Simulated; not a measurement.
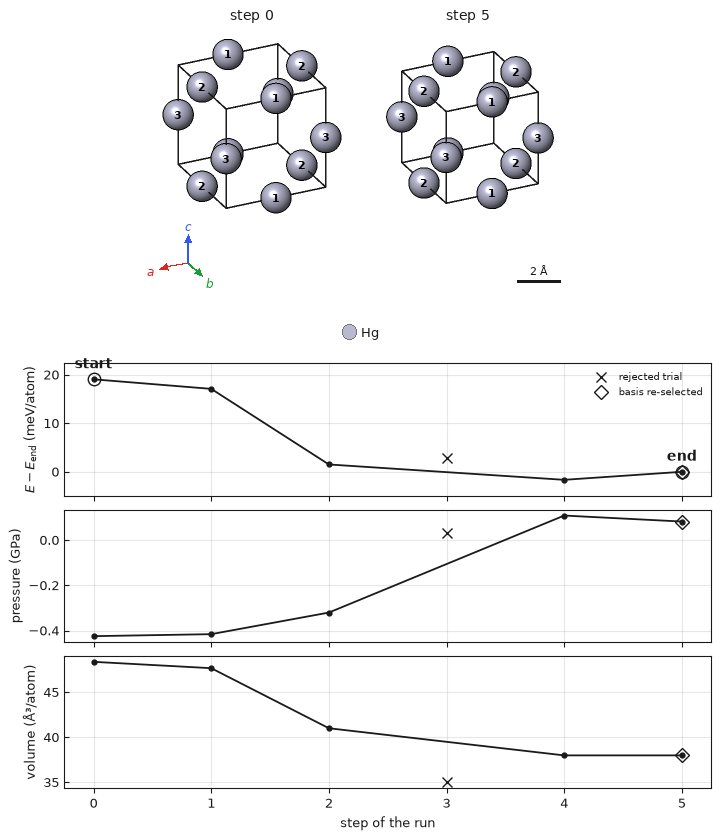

First and last geometry of a relaxation of solid Hg (a generated structure, set up in Pm-3m) (coarse preliminary run), with the history of the run. A spheres-only model of the cell of the calculation, seen from a free direction.

Theory: DFT PBE, scalar-relativistic, plane waves, PAW.

The input:
```yaml
crystal:
  lattice:
    - [5.25506125, 0.0, 0.0]
    - [0.0, 5.25506125, 0.0]
    - [0.0, 0.0, 5.25506125]
  atoms:
    - { symbol: Hg, position: [0.5, 0.0, 0.0] }
    - { symbol: Hg, position: [0.0, 0.5, 0.0] }
    - { symbol: Hg, position: [0.0, 0.0, 0.5] }
basis:
  ecutwfc: 420
kpoints:
  mp_grid: { grid: [4, 4, 4] }
hamiltonian:
  xc: pbe
scf:
  occupations: { method: gaussian, width: 0.1 }
  lower_state_search: "off"
output:
  forces: true
  stress: true
  eigenvalues: true
relax:
  adjacent_minimum: "off"
  f_tol: 0.04
  max_steps: 70
  cell: { stress_tol: 0.4 }
```

Command:
```bash
dft run input.yaml --threads 1 --pin off --max-ram 2560MiB --backend cpu --events-out ev --progress --plain --runs-dir out
```

**Did the run converge, and what did it change?**

It converged. After 3 accepted moves (5 points after the start) the energy has fallen by 19.1 meV per atom. All forces vanish by symmetry, so only the cell relaxes. Pressure: −0.42 GPa at the start and 0.08 GPa at the end. The line search rejected the trial step at point 3 of the run, counted from 0. At 1 point the geometry stayed and the basis and grid were re-selected for the new cell (energy shift of 1.7 meV per atom at most each time). No atom moves by more than 0.005 Å relative to the cell. The volume changes by −21.5 %, with a = b = c 5.255 → 4.848 Å (−7.7 %). Near-neighbour distances that change, for instance: Hg1–Hg2 3.716 → 3.428 Å. The space group stays Pm-3m (No. 221).

Cost: the PBE cell relaxation behind this (3 atoms in its input) took 15 s of wall time on one thread of Arm Neoverse V1, with a peak memory of 0.36 GiB. The host was shared, and the program was a development build.
